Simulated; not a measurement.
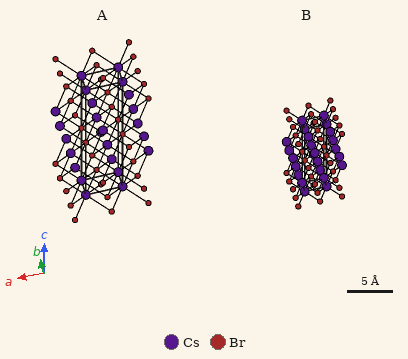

Two geometries of a crystal of CsBr (a generated structure, set up in Fm-3m) (coarse preliminary run), drawn at one scale. One is the start of a relaxation, the other its converged end. The picture is a ball-and-stick view of the cell of the calculation, seen from a free direction.

Level of theory: DFT PBEsol, scalar-relativistic, plane waves, PAW. Set-up: plane-wave cutoff 420 eV; k-point mesh 9 × 9 × 4; occupations gaussian; smearing width 0.1 eV; no spin polarisation; cell and atoms relaxed; force threshold 0.05 eV/Å; at most 80 steps.

Which one is relaxed?

Answer. Structure A is the relaxed one. After 15 accepted moves (17 points after the start) the energy has fallen by 17996 meV per atom. All forces vanish by symmetry, so only the cell relaxes. The pressure goes from 572.63 to 0.04 GPa. The SCF was repeated twice at an unchanged geometry on a basis and grid sized afresh for the cell, which shifted the energy by 714 meV per atom at most. No atom moves by more than 0.005 Å relative to the cell. The drawn cell changes as follows: a = b 3.027 → 5.081 Å (+67.9 %), c 7.415 → 12.453 Å (+67.9 %); the volume changes by +373.2 %. Some distances before and after: Br–Br 3.027 → 5.083 Å, Cs–Cs 3.027 → 5.081 Å, Br–Cs 2.141 → 3.594 Å. The space group stays Fm-3m (No. 225). Cost: 110 s on 1 thread of Intel(R) Xeon(R) 6975P-C (Granite Rapids), on a shared host, peak memory 0.82 GiB.
